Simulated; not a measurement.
## Single-point calculation, with input and output: Ag

The run: single-point calculation of Ag (Fd-3m, 2 atoms in the cell). Method and program: DFT, PBEsol, all-electron datasets made for the crystal, spin-polarised.

The structure was built on a prototype by a generator; it need not be a known phase. Some settings of this run were made unusual or wrong on purpose. Figures and captions count atoms from 1; the log counts them from 0 in places.

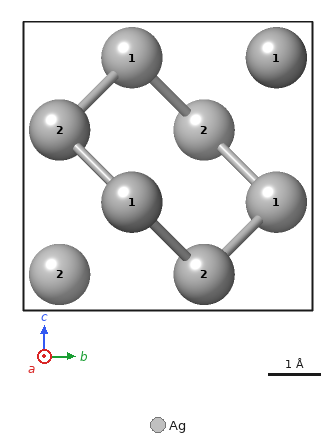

Figure 1. The structure as given in the input (ball-and-stick view of the cell 4 times as large as that of the calculation, set on its symmetry axes, along the a axis; atoms are numbered from 1 in the order of the input).

## Input file
```yaml
crystal:
  lattice:
    - [0.0, 2.81408717, 2.81408717]
    - [2.81408717, 0.0, 2.81408717]
    - [2.81408717, 2.81408717, 0.0]
  atoms:
    - { symbol: Ag, position: [-0.125, -0.125, -0.125] }
    - { symbol: Ag, position: [0.125, 0.125, 0.125] }
kpoints:
  mp_grid: { grid: [9, 9, 9] }
scf:
  occupations: { method: fermi_dirac, width: 0.05 }
  max_iter: 50
hamiltonian:
  xc: pbesol
  pseudopotentials: { kind: all_electron, datasets: crystal }
output:
  forces: true
  stress: true
  eigenvalues: true
  efg: { contact_densities: true }
magnetization:
  spin_polarized: true
  initial_magnetization: 7
```

Machine: 1 thread of Arm Neoverse N1, 60 GiB of memory available, shared host.

Launch command:
```bash
dft run input.yaml --threads 1 --pin off --max-ram 2048MiB --backend cpu --events-out ev --progress --plain --runs-dir out
```

## Output
```
hamiltonian.pseudopotentials.datasets: crystal makes datasets for this crystal and solves the spheres of its atoms anew in each pass: cutoff 340.0 eV, the density's 1360.0 eV; recipe bf6d53ccd014.33, for an error of 0.50 meV an atom under PBE, 1.0 meV for the cell; an energy difference from a run of another recipe may be off by several times the error for the cell, under r2SCAN by more, where some 0.1 meV an atom stays at smaller errors; Ag in spheres of 1.217 Å, 19 of its electrons in bands
Ag: output.efg is read without spin–orbit coupling, which moves field gradients at and beside such atoms by some per cent and up to a factor of two; PAW files take it under magnetization.noncollinear and magnetization.spin_orbit
Engine: dft, aarch64-unknown-linux-gnu
Pseudopotentials: kind: all_electron
Pseudopotential: Ag, paw, valence charge 19, recommended cutoff 340 eV (normal), crystal/all_electron/pbesol/scalar/gaussian/Ag, Koelling and Harmon's equation, gaussian nucleus
Functional definition: PBEsol
  exchange = pbesol_x
  correlation = pbesol_c
a search for the magnetic state begins, with frozen cores and fixed partial waves. It gives no result and prints no iterations
the search for the magnetic state of this step took 13 SCF iterations with frozen cores. It stayed in its first state, in which the spheres begin
Crystal: 2 atoms, lattice volume = 44.570 Å³
Basis set: ecut = 340 eV, 609 PW (Γ), exchange–correlation on 48×48×48 points (8 copies of the dense FFT grid, shifted against one another)
Bands: 27, of which v1, the nominal top of the filled ones, is band 19 counted from 1 (18 counted from 0)
Symmetry: 48 space group operations
Space group: Fd-3m (ITA 227), of the structure as read, at distance tolerance 3.5e-5 Å
Magnetic group: BNS 227.128 (UNI 1630), of the structure as read, at distance tolerance 3.5e-5 Å
k-points: 35 of 729
Non-local potential: Ag, projectors of the file, l = 0: 2, l = 1: 2, l = 2: 2
PAW form: soft (Blöchl's): semilocal exchange-correlation on the pseudo side does not see the compensation charge
PAW one-centre angular grid: Ag, 590 points (default); XC on its mesh's 1835 points in the sphere
Initial density: read from a saved state, or passed on in memory by an earlier SCF of this step, an earlier step, the calling program or the single point that the run made first
Starting moments: Σ|m| = 7 μB on 2 of 2 sites; this step starts from the density that it was given
Initial wavefunctions: pseudopotential atomic-orbital guess
Functional: x = pbesol(κ = 0.804, μ = 0.12345679012345678), c = pbesol(β = 0.046)
iter 1 solved again at ethr=2.71e-6 eV; its pass at ethr=1.00e-1 eV (dr2=1.03e-3 eV) is discarded
SCF iter   1: F=—  HF=-289173.635907 eV  |F-HF|=—  |Δ(HF+E_count)|=         —  Δρ=2.59e-3 (↑2.59e-3 ↓2.59e-3)  dr2=9.68e-4  dr2_m=1.46e-11  M=0.000 μB ∫|m|=0.000 μB  β_m=0.30  ethr=2.71e-6  ⟨swp⟩=8.9  Hψ=14056  notcnv=0
preconditioner: auto → Kerker (q_TF=auto, 2.657 Å⁻¹)  [metal: Δε(μ)=0.145 eV  Ē_g=14.106 eV  σ=0.050 eV  W_gap=0.49  n_scr=14 (ndim 8)  ℏωp=26.1 eV  f_vac=0.097  D(μ)=0.45/eV (n_scr^D=0)]
spin=Collinear: Kerker preconditioning applied to the charge; magnetization (m = ρ↑ − ρ↓) channel mixes plain (no charge-response kernel on spin).
SCF iter   2: F=—  HF=-289173.635767 eV  |F-HF|=—  |Δ(HF+E_count)|=   1.40e-4  Δρ=2.01e-3 (↑2.01e-3 ↓2.01e-3)  dr2=1.23e-3  dr2_m=8.82e-12  M=0.000 μB ∫|m|=0.000 μB  β_m=0.63  ethr=2.55e-6  ⟨swp⟩=3.0  Hψ=3908  notcnv=0
SCF iter   3: F=—  HF=-289173.636009 eV  |F-HF|=—  |Δ(HF+E_count)|=   2.42e-4  Δρ=5.43e-4 (↑5.43e-4 ↓5.43e-4)  dr2=3.84e-4  dr2_m=4.21e-13  M=0.000 μB ∫|m|=0.000 μB  β_m=0.57  ethr=2.55e-6  ⟨swp⟩=3.0  Hψ=3948  notcnv=0
SCF iter   4: F=—  HF=-289173.638026 eV  |F-HF|=—  |Δ(HF+E_count)|=   2.02e-3  Δρ=2.43e-4 (↑2.43e-4 ↓2.43e-4)  dr2=6.48e-5  dr2_m=1.60e-13  M=0.000 μB ∫|m|=0.000 μB  β_m=0.57  ethr=1.01e-6  ⟨swp⟩=2.1  Hψ=4218  notcnv=0  defer=2
SCF iter   5: F=—  HF=-289173.638038 eV  |F-HF|=—  |Δ(HF+E_count)|=   1.26e-5  Δρ=1.63e-4 (↑1.63e-4 ↓1.63e-4)  dr2=3.42e-5  dr2_m=6.20e-14  M=0.000 μB ∫|m|=0.000 μB  β_m=0.78  ethr=1.70e-7  ⟨swp⟩=2.0  Hψ=3230  notcnv=0
iter 6 solved again at ethr=1.19e-9 eV; its pass at ethr=8.99e-8 eV (dr2=4.52e-7 eV) is discarded
SCF iter   6: F=—  HF=-289173.638027 eV  |F-HF|=—  |Δ(HF+E_count)|=   1.14e-5  Δρ=2.20e-5 (↑2.20e-5 ↓2.20e-5)  dr2=4.18e-7  dr2_m=5.85e-16  M=0.000 μB ∫|m|=0.000 μB  β_m=0.83  ethr=1.19e-9  ⟨swp⟩=2.1  Hψ=6464  notcnv=0
SCF iter   7: F=—  HF=-289173.638029 eV  |F-HF|=—  |Δ(HF+E_count)|=   2.67e-6  Δρ=1.63e-5 (↑1.63e-5 ↓1.63e-5)  dr2=2.86e-7  dr2_m=3.16e-16  M=0.000 μB ∫|m|=0.000 μB  β_m=0.92  ethr=1.10e-9  ⟨swp⟩=3.0  Hψ=3998  notcnv=0
SCF iter   8: F=-289173.638029 eV  HF=-289173.638029 eV  |F-HF|=5.88e-9  |Δ(HF+E_count)|=   3.20e-8  Δρ=1.81e-6 (↑1.81e-6 ↓1.81e-6)  dr2=9.44e-9  dr2_m=1.70e-17  M=0.000 μB ∫|m|=0.000 μB  ethr=7.53e-10  ⟨swp⟩=2.1  Hψ=3240  notcnv=0
WARN: the starting moments were not kept: the SCF closed with an absolute magnetisation of 4.4e-9 μB, where they sum to 7 μB in size (2 sites). That is at most 0.1 of that sum. Measured as dr2_m measures the in/out step, that magnetisation stands 2.0e-18 eV from none, at or under the dr2_threshold of 6.2e-8 eV: it is no larger than a step whose dr2_m would equal this threshold. The system may hold no moment; this SCF shows only that its start led to no more than that. This SCF took its magnetisation from a saved state (the deck's checkpoint.read, a session's seed or a resume), or from the single point or search that the run made first, and not from the starting moments. Where the run's atoms have moved since that state, how it is taken is a key of its own (checkpoint.density_extrapolation: follow_atoms, where typed, takes the whole of its magnetisation to them with its atoms, but for some exceptions; the density_extrapolation keyword of a session's seed is the same key). To be rid of a resumed run's state, run its deck in a fresh run directory. To be rid of the state of a single point that the run made first, give starting moments in the input or, where a deck that gives them still makes one, type scf.lower_state_search: off. To try another start, run it without that state. A second SCF, from the converged charge density, with the starting moments and any scf.initial_density.shell_occupations laid on it anew, would have followed, and was not run: the deck does not ask for one (magnetization.retry_lost_moments is false, the default). To let it run, set magnetization.retry_lost_moments: true and run the deck again, where that key's refused combinations let it; where memory then withholds it, that run's warning says so.
SCF 1 converged in 8 iterations: F = -289173.638025 eV  dr2 = 9.44e-9
  Residual-converged pass: ⟨swp⟩=2.4  Hψ=3246  notcnv=0  max |occ|·‖R‖ = 5.3e-6 eV (tolerance 5.3e-6 eV)  dr2=9.38e-9  dr2_m=1.75e-17  dr2_onsite=1.52e-9  max |Δocc| = 5.5e-11
  greatest PAW one-centre occupation: 0.995 electrons in one spin orbital (limit 2), on the Ag atom at site 1 (counted from 0), in its partial waves of l = 1
SCF converged after 8 iterations
Magnetization: 0.0000 μB (19.0000 up, 19.0000 down)
Absolute magnetization: 0.0000 μB (∫|ρ↑−ρ↓|)
Spin contamination: 0.0172 ħ² per cell (⟨S²⟩ above its minimum at these occupations)
Per-site moments (μB) at R_I (Å): [(-6.16807589225963e-10, 1.0052917782945916), (-6.168072137628014e-10, 1.0052917782945916)]
Free energy (F): -289173.638025 eV
Harris-Foulkes:  -289173.638025 eV  (|F-HF|=5.88e-9)
Internal energy: -289173.634470 eV  (E = F + TS)
E sigma→0 (E₀):  -289173.636247 eV
Entropy (-TS):   -0.003554 eV (-1.777 meV/atom)
Past the cutoff: the bands carry plane waves up to 1.75 times it, of which those up to 1.5 times it add -0.000398 eV an atom, each by itself; the spheres take 0.000568 eV an atom off the energy for waves past 1.75 times it
By the cutoff:   a pressure is off by up to 0.009 GPa (1.2 times the spheres' own share and the shells' term, over an atom's volume, and 0.004 GPa: a bound that held against runs at twice the plane waves)
Past the cutoffs: a stress includes -0.0001 GPa for waves and charges beyond them, in addition to the slope of what the spheres take
In the spheres:  the bands' charges fall short by 9.3e-8 e at most (sound up to 1e-3)
Fermi energy:    12.990655 eV
--- Per-component energies (eV) ---
  E_band       = -627.522443
  E_kinetic    = 600.547654
  E_local      = -5843.027192  (includes V_loc(G=0)·N_el)
  E_nonlocal   = 578.141464
  E_hartree    = 2790.644563
  E_xc         = -171.293134
  E_vxc        = -223.839158  (∫ρ·V_xc dr)
  E_paw        = -291796.588833  (= ΣΔE_a)
  E_vpaw       = -10963.898950  (= ΣTr[D̂ρ^β])
  E_ewald      = -4975.333003
  E_smearing   = -0.003554  (= −TS)
  E_closure    = 9643.274011  (closes the sum)
  Σ components = -289173.638025   (vs F -289173.638025, Δ=0.00e0)
  The terms above E_closure are by the made datasets' own strengths, without shells solved beside the bands.
--- Forces (eV/Å), atoms counted from 1 ---
  atom   1  Ag     0.00000000     0.00000000     0.00000000
  atom   2  Ag     0.00000000     0.00000000    -0.00000000
  max |Σ_I F_I| component: 1.39e-17 eV/Å
--- Stress (GPa, compression-positive) ---
       15.893843       0.000000       0.000000
       -0.000000      15.893843      -0.000000
       -0.000000      -0.000000      15.893843
  P = ⅓ Tr σ = 15.8938 GPa (158.938 kbar)
--- PAW observables at the nuclei: V_zz in 10²¹ V/m², potentials from the cell's mean, atoms counted from 1 ---
  atom   1  Ag V_zz =    -0.000000   η = 0.0000   by run symmetry: forbidden
            electrostatic potential = -7475.620673 V   contact ρ = 947023.084190 e/Å³   contact ρ_s (e/Å³): all electrons +0.000000, valence +0.000000
  atom   2  Ag V_zz =    +0.000000   η = 0.0000   by run symmetry: forbidden
            electrostatic potential = -7475.620673 V   contact ρ = 947023.084190 e/Å³   contact ρ_s (e/Å³): all electrons +0.000000, valence +0.000000
--- Band table (eV; the first three rows and the last of 70) ---
  k-point 0 ↑: bands = ["-78.7763", "-78.6575", "-42.3905", "-42.3905", "-42.3905", "-42.0996", "-42.0996", "-42.0996", "6.8819", "7.4513", "7.4513", "7.5306", "7.5306", "7.5306", "9.4588", "9.4588", "9.4588", "10.4903", "10.4903", "23.6825", "23.6825", "23.6825", "24.1218", "24.1218"]
  k-point 1 ↑: bands = ["-78.7737", "-78.6602", "-42.3939", "-42.3939", "-42.3886", "-42.1018", "-42.0962", "-42.0962", "7.0588", "7.3279", "7.3279", "7.5390", "7.6972", "7.6972", "9.4163", "9.4399", "9.4399", "10.4950", "10.4950", "20.8956", "22.6854", "22.6854", "23.8642", "25.1228"]
  k-point 2 ↑: bands = ["-78.7663", "-78.6676", "-42.4022", "-42.4022", "-42.3835", "-42.1076", "-42.0879", "-42.0879", "7.2620", "7.2620", "7.3919", "7.6937", "7.8451", "7.8451", "9.3960", "9.4388", "9.4388", "10.4901", "10.4901", "17.9993", "21.6799", "21.6799", "23.3874", "25.3080"]
  k-point 34 ↓: bands = ["-78.7249", "-78.7091", "-42.4465", "-42.4404", "-42.2713", "-42.2208", "-42.0499", "-42.0442", "6.9960", "7.0152", "7.8383", "8.0512", "8.3798", "8.7354", "8.8142", "9.1286", "10.7184", "10.7338", "12.9791", "14.3190", "15.1701", "16.0693", "24.2670", "24.8968"]
```

## Outcome

```tsv
quantity	value
outcome	converged
space group (tolerance 0.01 Å)	Fd-3m (227)
electrons in bands (core shells apart)	38
free energy	−289173.6380 eV
Fermi energy	12.991 eV
net moment of the cell	0.00 μB
integrated absolute moment	0.00 μB
pressure	15.89 GPa
largest force (length of the vector)	under 0.001 eV/Å
wall time	32 s
peak memory	0.59 GiB
```

The input was spoiled on purpose: an impossible spin (`magnetization`). It hardly changed the energy here: the run converged to that of the sound run within 1 meV per atom. Warnings of the run: the field gradients leave out spin–orbit coupling; some starting moments were not kept.
